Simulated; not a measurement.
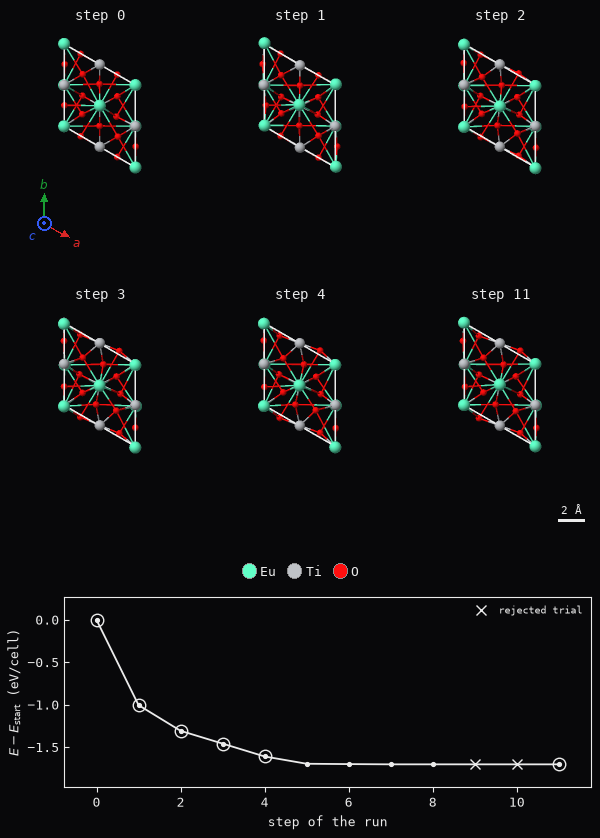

Frames of a relaxation of a defect cell of composition Eu3Ti4O12, marked on the history of the run. Style: ball-and-stick. Shown: the cell of the calculation, along the c axis.

Atoms near the defect were shaken at random by about 0.05 Å in each direction, so part of the fall in energy undoes that.

These are results of DFT PBE+U, scalar-relativistic, plane waves, PAW, not measurements. Set-up: plane-wave cutoff 420 eV; k-point mesh 3 × 3 × 3; occupations gaussian; smearing width 0.02 eV; U Eu 6.0, Ti 7.0 eV; collinear spin; atoms relaxed in a fixed cell; force threshold 0.03 eV/Å; at most 40 steps.

Describe the path.

Answer. After 9 accepted moves (11 points after the start) the energy has fallen by 1.701 eV per cell of the calculation. The largest force component goes from 1.6 to 0.023 eV/Å. The line search rejected the trial steps at points 9, 10 of the run, counted from 0. The atom that moves furthest is an O atom (0.39 Å along [3 2 0]). By element the largest moves are O 0.39 Å, Eu 0.06 Å, Ti 0.02 Å. The lattice vectors keep their values. Near-neighbour distances that change, for instance: Eu–O 2.820 → 2.448 Å, Eu–O 2.778 → 3.144 Å, Eu–O 2.814 → 3.176 Å, Eu–O 2.801 → 3.147 Å. Bond angles that change, for instance: Ti–O–Ti 178.5° → 159.4°, Ti–O–Ti 179.6° → 160.6°, Ti–O–Ti 178.8° → 159.8°. The run may lie on a higher electronic state than the lowest, so the end point isn't shown to be the ground-state structure. The run took 8.9 min on 8 threads of Arm Neoverse V2 (shared host), peak memory 1.9 GiB. From step 0 to 1: an O atom moves most (0.19 Å), energy −1.004 eV per cell of the calculation. From step 1 to 2: an O atom moves most (0.20 Å), energy −0.302 eV per cell of the calculation. From step 2 to 3: an O atom moves most (0.17 Å), energy −0.151 eV per cell of the calculation. From step 3 to 4: O atoms move most (0.09 Å), energy −0.151 eV per cell of the calculation. From step 4 to 11: an Eu atom moves most (0.09 Å), energy −92.6 meV per cell of the calculation.

| step | E − E(0), meV/atom | largest force component, eV/Å | note |
| --- | --- | --- | --- |
| 0 | 0.00 | 1.6031 |  |
| 1 | -52.84 | 0.6762 |  |
| 2 | -68.76 | 0.5478 |  |
| 3 | -76.68 | 0.7581 |  |
| 4 | -84.66 | 0.4611 |  |
| 5 | -89.16 | 0.0990 |  |
| 6 | -89.37 | 0.0518 |  |
| 7 | -89.52 | 0.0471 |  |
| 8 | -89.52 | 0.0469 |  |
| 9 | -89.38 | 0.0647 | rejected |
| 10 | -89.51 | 0.0585 | rejected |
| 11 | -89.53 | 0.0230 |  |

Limits of the set-up: the periodic images lie only 6.9 Å apart, so the values are limited by the cell's size.
